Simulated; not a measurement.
Ca (P6_3/mmc, No. 194): the end point of a relaxation with the program, DFT PBEsol, scalar-relativistic, plane waves, PAW; the starting structure was generated, so it need not be a known form of this composition.

```cif
data_structure
_symmetry_space_group_name_H-M 'P6_3/mmc'
_symmetry_Int_Tables_number 194
_cell_length_a 3.8515
_cell_length_b 3.8515
_cell_length_c 12.6696
_cell_angle_alpha 90.000
_cell_angle_beta 90.000
_cell_angle_gamma 120.000
_cell_volume 162.77
loop_
_atom_site_label
_atom_site_type_symbol
_atom_site_symmetry_multiplicity
_atom_site_Wyckoff_symbol
_atom_site_fract_x
_atom_site_fract_y
_atom_site_fract_z
_atom_site_occupancy
Ca1 Ca 2 a 0.00000 0.00000 0.00000 1
Ca2 Ca 2 c 0.33333 0.66667 0.25000 1
```

What will a HAADF-like image along [201] show? Simulated incoherent Z contrast: every atom adds Z^1.7 spread by a probe of 0.69 Å full width; channelling and multiple scattering are left out. The probe carries 15 % of its weight in a tail 2.5 times as wide.

The columns repeat on a centred rectangular net of 3.29 × 6.67 Å (plane group c2mm). The brightest columns hold 2 Ca per repeat; in falling brightness follow 1 Ca (about 50 %). Brightness is counted from the darkest point of the image. The closest visible columns (Ca and Ca) are 1.11 Å apart in projection. Along the beam the structure repeats every 14.83 Å (by the cell; the image doesn't show it).

```tsv
column	atoms along the beam per repeat	peak brightness
Ca	2 Ca	100 %
Ca	1 Ca	50 %
```

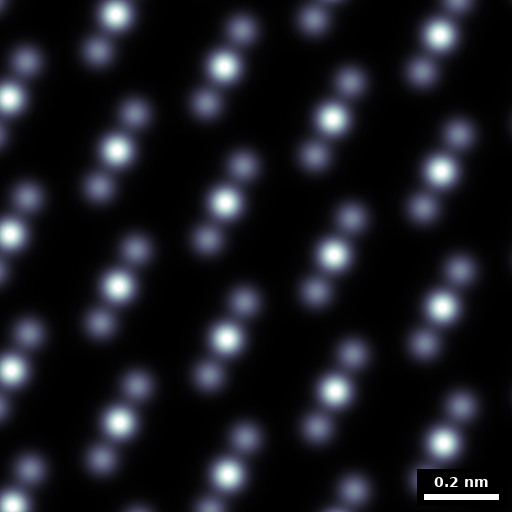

The simulated image.

Time and hardware: the PBEsol cell relaxation behind this (4 atoms in its input) took 7.9 s (wall time) on one thread of AMD EPYC 9R45 (Zen 5), with a peak memory of 0.54 GiB. The command was `dft run input.yaml --threads 1 --pin off --max-ram 2560MiB --backend cpu --events-out ev --progress --plain --runs-dir out`. The host was shared, and the program was a development build.
